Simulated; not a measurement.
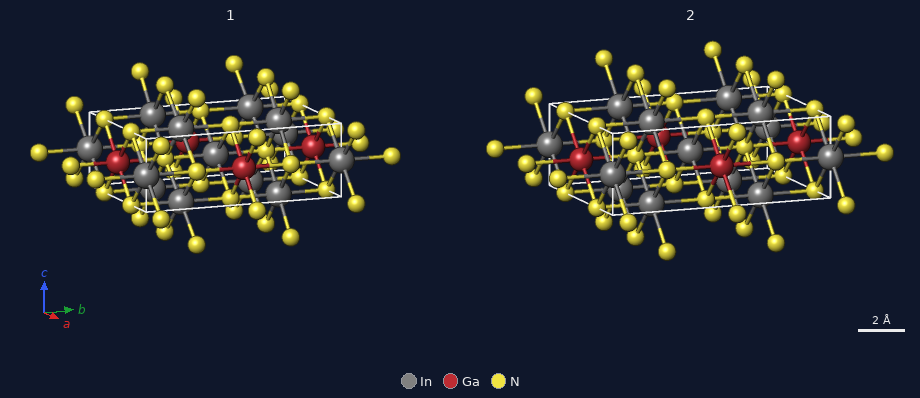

Two geometries of solid In3GaN4 (a generated structure, set up in Cmmm) (coarse preliminary run), drawn at one scale. One is the start of a relaxation, the other its converged end. A ball-and-stick model of the conventional cell (2 times the calculation's cell), seen slightly off an axis. Lengths and directions refer to the drawn axes.

Method: DFT PBE, scalar-relativistic, plane waves, PAW. Set-up: plane-wave cutoff 420 eV; k-point mesh 4 × 4 × 6; occupations gaussian; smearing width 0.1 eV; no spin polarisation; cell and atoms relaxed; force threshold 0.04 eV/Å; at most 70 steps.

**Which one is relaxed?**

Structure 1 is the relaxed one. The largest moves relative to the cell, 0.094 Å, are those of N atoms. In and Ga stay in place. The volume changes by −27.8 %, with a 7.276 → 6.536 Å (−10.2 %), b 10.290 → 9.218 Å (−10.4 %), c 3.638 → 3.264 Å (−10.3 %). Near-neighbour distances that change, for instance: Ga–N 2.573 → 2.223 Å, Ga–N 2.573 → 2.244 Å, In–N 2.573 → 2.311 Å, In–N 2.573 → 2.377 Å. Bond angles that change, for instance: In–N–In 180.0° → 175.3°, In–N–In 180.0° → 176.0°, N–In–N 90.0° → 93.7°. The space group stays Cmmm (No. 65). After 7 accepted moves (8 points after the start) the energy has fallen by 3.975 eV per cell of the calculation. Largest force component: 0.18 eV/Å at the start, 0.028 eV/Å at the end. The pressure goes from −23.25 to −0.34 GPa. At 1 point the geometry stayed and the basis and grid were re-selected for the new cell (energy shift of 27.6 meV per cell of the calculation at most each time). Cost: 100 s on 1 thread of Arm Neoverse V2 (shared host), peak memory 0.47 GiB.
